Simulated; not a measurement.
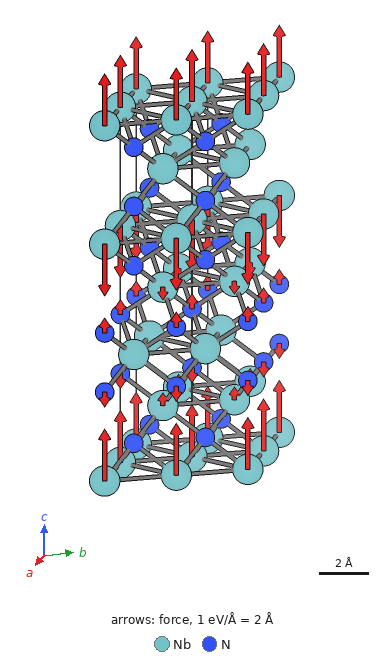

Starting geometry of a crystal of NbN (a generated structure, set up in P-6m2) with the computed forces as red arrows. Style: ball-and-stick. Shown: the cell of the calculation, repeated 2 × 2 × 1 with one cell outlined, slightly off an axis.

Case: stacking ABCBAB.

Theory: DFT PBEsol, scalar-relativistic, plane waves, PAW. Set-up: plane-wave cutoff 420 eV; k-point mesh 12 × 12 × 3; occupations gaussian; smearing width 0.1 eV; no spin polarisation; cell and atoms relaxed; force threshold 0.01 eV/Å; at most 45 steps.

**What follows when this structure is relaxed?**

It isn't relaxed: the largest force vector, on Nb atoms, is 1.12 eV/Å. The final displacements have little in common with the starting forces (cosine between the two patterns 0.08). The largest moves relative to the cell, 0.039 Å, are those of N atoms. Largest moves by element: N 0.039 Å, Nb 0.016 Å. Cell: a = b 3.102 → 2.972 Å (−4.2 %), c 15.131 → 16.428 Å (+8.6 %). Volume −0.3 %. Near-neighbour distances that change, for instance: Nb–Nb 3.093 → 3.245 Å, Nb–Nb 3.093 → 3.224 Å, Nb–Nb 3.102 → 2.972 Å, N–Nb 2.190 → 2.222 Å. Among the angles between lasting bonds that change: Nb–N–Nb 90.2° → 84.3°, Nb–N–Nb 90.2° → 84.8°, Nb–N–Nb 89.8° → 95.0°. The space group stays P-6m2 (No. 187). Over 6 accepted moves (8 points after the start) the energy falls by 99.6 meV per atom. Largest force component: 1.1 eV/Å at the start, 0.0021 eV/Å at the end. The pressure goes from 0.31 to 0.04 GPa. At 2 points the geometry stayed and the basis and grid were re-selected for the new cell (energy shift of 2.4 meV per atom at most each time).

The PBEsol cell relaxation behind this (12 atoms in its input) needed 11 min on one thread of Intel Xeon at 2.5 GHz (Skylake/Cascade Lake), with a peak memory of 0.55 GiB. Command: `dft run input.yaml --threads 1 --pin off --max-ram 2560MiB --backend cpu --events-out ev --progress --plain --runs-dir out`. The host was shared, so the time is rough. The program was a development build.
